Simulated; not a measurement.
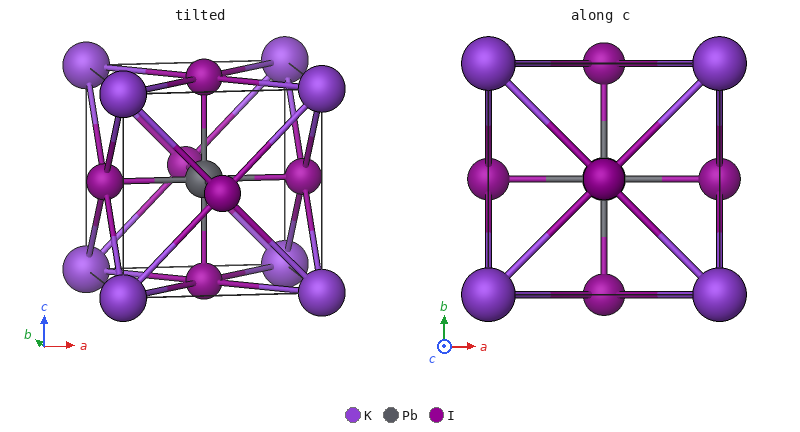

A ball-and-stick rendering, viewed slightly off an axis and along the c axis. The frame is the conventional unit cell; atoms at its boundary are shown with their periodic copies.

KPbI₃, space group P4/mmm (No. 123), a = 6.328 Å, b = 6.328 Å, c = 6.454 Å, α = 90.00°, β = 90.00°, γ = 90.00°. Provenance: a structure type filled with these elements by a generator (whether the compound takes this form wasn't checked). The cell was then strained or its atoms displaced on purpose. A calculation with the program used it as input.

This one geometry was computed with an electronic-structure code (DFT, plane waves, PAW) at three levels of theory: HSE06, PBE and r2SCAN. It was relaxed with r2SCAN and then strained.

How does the band gap change with the level of theory?

Answer. PBE: a gap of 1.36 eV, direct; r2SCAN: a gap of 1.67 eV, direct; HSE06: a gap of 1.92 eV, direct.

Collect the results in a table.

Answer.
| level | cutoff (eV) | k-mesh of the run's cell | gap (eV) | pressure (GPa) |
| --- | --- | --- | --- | --- |
| HSE06 | 420 | 2×2×2 | 1.92 | 0.7 |
| PBE | 420 | 4×4×4 | 1.36 | 0.1 |
| r2SCAN | 500 | 4×4×4 | 1.67 | -0.3 |

Gaps are taken on the k-mesh, the band path or extra points of each run.

Wall time of the runs with 5 atoms in the input: PBE single point, 9.3 s; r2SCAN single point, 18 s; HSE06 single point, 1.8 min. They ran on 4 threads of Intel Xeon at 2.5 GHz (Skylake/Cascade Lake). This isn't a like-for-like benchmark. The hosts were shared, and the program was a development build.
